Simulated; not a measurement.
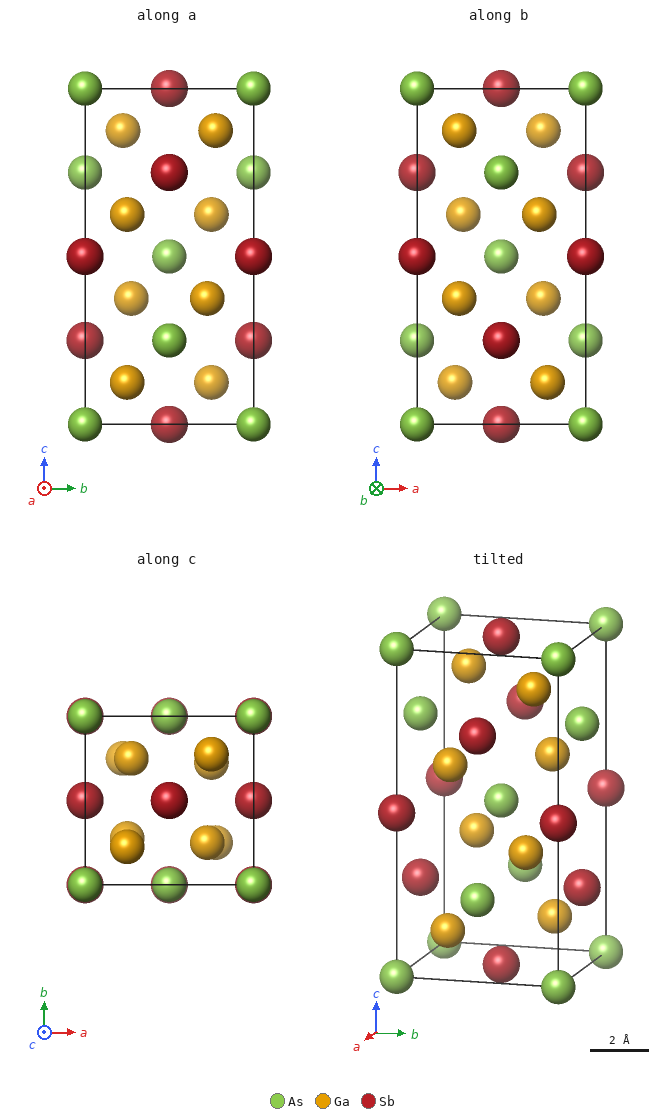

View along the a axis, along the b axis, along the c axis and slightly off an axis, drawn as a spheres-only model. The conventional unit cell is outlined; an atom on or near a face, edge or corner is repeated at each equivalent position.

Lattice parameters: a = 5.905 Å, b = 5.905 Å, c = 11.766 Å, α = 90.00°, β = 90.00°, γ = 90.00°. Put a along x and b in the xy plane.

Q: Convert the drawing into a POSCAR file, with free fractional coordinates to two decimals.

A:
```
As Ga Sb
1.0
     5.905    0.000    0.000
     0.000    5.905    0.000
     0.000    0.000   11.766
As Ga Sb
4 8 4
Direct
  0.00 0.50 0.25
  0.50 0.50 0.50
  0.50 0.00 0.75
  0.00 0.00 0.00
  0.27 0.75 0.6250
  0.25 0.27 0.3750
  0.73 0.25 0.6250
  0.75 0.73 0.3750
  0.77 0.25 0.1250
  0.75 0.77 0.8750
  0.23 0.75 0.1250
  0.25 0.23 0.8750
  0.50 0.00 0.25
  0.00 0.00 0.50
  0.00 0.50 0.75
  0.50 0.50 0.00
```

The structure was taken from a structure type filled with these elements by a generator (whether the compound takes this form wasn't checked). Earlier steps of the study, as a rule a relaxation of our own, may have changed the cell and positions, so they can lie some per cent off the listed ones. It was run through an electronic-structure code as a DFT input.
